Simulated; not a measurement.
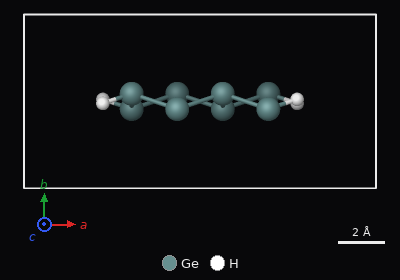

A wire of composition Ge₂H, before the relaxation. The picture is a ball-and-stick view of the cell of the calculation, with the vacuum cut short, seen along the c axis.

Case: armchair ribbon, 4 formula units a period, edges capped with H.

Method: DFT PBE, scalar-relativistic, plane waves, PAW.

The input:
```yaml
crystal:
  lattice:
    - [17.6, 0.0, 0.0]
    - [0.0, 10.0, 0.0]
    - [0.0, 0.0, 7.0041111412]
  atoms:
    - { symbol: Ge, position: [0.5574407025, 0.4661011537, 0.3333333333] }
    - { symbol: Ge, position: [0.6723221074, 0.4661011537, 0.8333333333] }
    - { symbol: Ge, position: [0.3276778926, 0.4661011537, 0.3333333333] }
    - { symbol: Ge, position: [0.4425592975, 0.4661011537, 0.8333333333] }
    - { symbol: Ge, position: [0.6723221074, 0.5338988463, 0.1666666667] }
    - { symbol: Ge, position: [0.4425592975, 0.5338988463, 0.1666666667] }
    - { symbol: Ge, position: [0.5574407025, 0.5338988463, 0.6666666667] }
    - { symbol: Ge, position: [0.3276778926, 0.5338988463, 0.6666666667] }
    - { symbol: H, position: [0.7450931443, 0.5090472545, 0.7277591879] }
    - { symbol: H, position: [0.2549068557, 0.5090472545, 0.2277591879] }
    - { symbol: H, position: [0.7450931443, 0.4909527455, 0.2722408121] }
    - { symbol: H, position: [0.2549068557, 0.4909527455, 0.7722408121] }
basis:
  ecutwfc: 420
kpoints:
  mp_grid: { grid: [1, 1, 8] }
hamiltonian:
  xc: pbe
scf:
  occupations: { method: gaussian, width: 0.05 }
output:
  forces: true
  stress: true
  eigenvalues: true
  populations: true
  write_density: true
  write_potential: true
  elf: true
  volumetric_format: npy
relax:
  adjacent_minimum: "off"
  f_tol: 0.02
  max_steps: 45
  cell: { fix: [a, b, alpha, beta, gamma], stress_tol: 0.03 }
```

Launched with:
```bash
dft run input.yaml --threads 4 --pin off --max-ram 11264MiB --backend cpu --events-out ev --progress --plain --runs-dir out
```

Question: What does the optimiser find from here?

Answer: After 4 accepted moves (5 points after the start) the energy has fallen by 82.3 meV per cell of the calculation. Largest force component: 0.73 eV/Å at the start, 0.013 eV/Å at the end. The SCF was repeated once at an unchanged geometry on a basis and grid sized afresh for the cell, which shifted the energy by less than 0.05 meV per cell of the calculation at most. The largest moves relative to the structure's centre, 0.078 Å, are those of Ge2, Ge3, Ge5 and Ge8. Largest moves by element: Ge 0.078 Å, H 0.068 Å. Along the periodic axis the drawn cell goes c 7.004 → 7.000 Å (−0.1 %). Near-neighbour distances that change, for instance: Ge2–Ge5 2.431 → 2.357 Å, Ge2–H9 1.540 → 1.563 Å, Ge1–Ge5 2.431 → 2.410 Å. Cost: 2.1 min on 4 threads of Arm Neoverse N1, with other jobs on the host, peak memory 2.4 GiB.

The structure at the end:

```xyz
12
Lattice="17.6000 0.0000 0.0000 0.0000 10.0000 0.0000 0.0000 0.0000 7.0003" Properties=species:S:1:pos:R:3 pbc="T T T"
Ge    9.8019    4.6605    2.3310
Ge   11.7696    4.6463    5.8759
Ge    5.8304    4.6463    2.3758
Ge    7.7981    4.6605    5.8312
Ge   11.7696    5.3537    1.1244
Ge    7.7981    5.3395    1.1691
Ge    9.8019    5.3395    4.6693
Ge    5.8304    5.3537    4.6245
H    13.0799    5.0365    5.1185
H     4.5201    5.0365    1.6184
H    13.0799    4.9635    1.8818
H     4.5201    4.9635    5.3819
```

After the run, drawn alike:

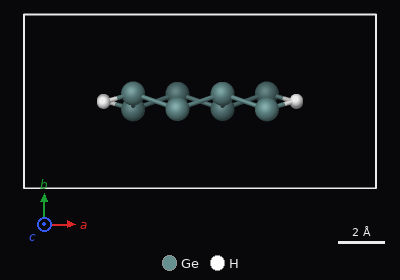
